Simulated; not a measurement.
System: CdI2-type SrCl₂, space group P-3m1, 3 atoms in the cell, relaxed with r2SCAN+rVV10; a = 4.407 Å, c = 5.596 Å (hexagonal axes). Starting point: PBE, built-in PAW set, no spin polarisation, no spin-orbit coupling, 6×6×2 k mesh, 420 eV cutoff, fixed occupations. Many-body step: G0W0 with empty bands 354, screening cutoff 140 eV and frequency treatment contour deformation.

In PBE the smallest gap over these k points is 5.16 eV, with direct gaps of 5.16 eV at Γ, 6.26 eV at M and 6.44 eV at L.

What does G0W0 give?

Answer. Over the k points that were corrected, the smallest gap goes from 5.16 eV in PBE (direct at Γ) to 7.50 eV in G0W0 (direct at Γ), a change of +2.34 eV (+45 %). Counted from the valence top, the lowest empty level moves by +2.34 eV at Γ, +2.74 eV at M and +2.93 eV at L; over the 14 points that were corrected the shifts run from +2.34 to +3.04 eV: a spread of 0.70 eV on a mean of 2.81 eV, so one scissor shift doesn't describe this level. The top filled level also moves against the valence top, by −0.08 eV at M. The quasiparticle weight (renormalisation factor) lies between 0.79 and 0.86 for the top filled and first empty levels.

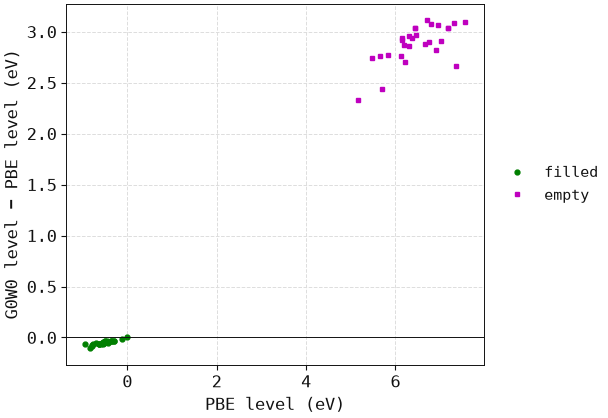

Change of each level from PBE to G0W0 against its PBE energy, both sets counted from their own valence top.

| k point | PBE direct gap (eV) | G0W0 direct gap (eV) |
| --- | --- | --- |
| Γ | 5.16 | 7.50 |
| M | 6.26 | 9.08 |
| L | 6.44 | 9.41 |

The k mesh is coarse (spacing up to 0.56 Å⁻¹), so the values aren't converged. The cell was built by a generator and needn't be a form met in nature. Bands, cutoffs and mesh are finite, so these values aren't at the basis limit.

The run behind this (3 atoms in its input) took 3.5 min on 2 threads of Arm Neoverse V1, with a peak memory of 0.77 GiB. The command was `dft run input.yaml --threads 2 --pin off --max-ram 3686MiB --backend cpu --events-out ev --progress --plain --runs-dir out`. The host was shared, so the time is rough. The program was a development build.
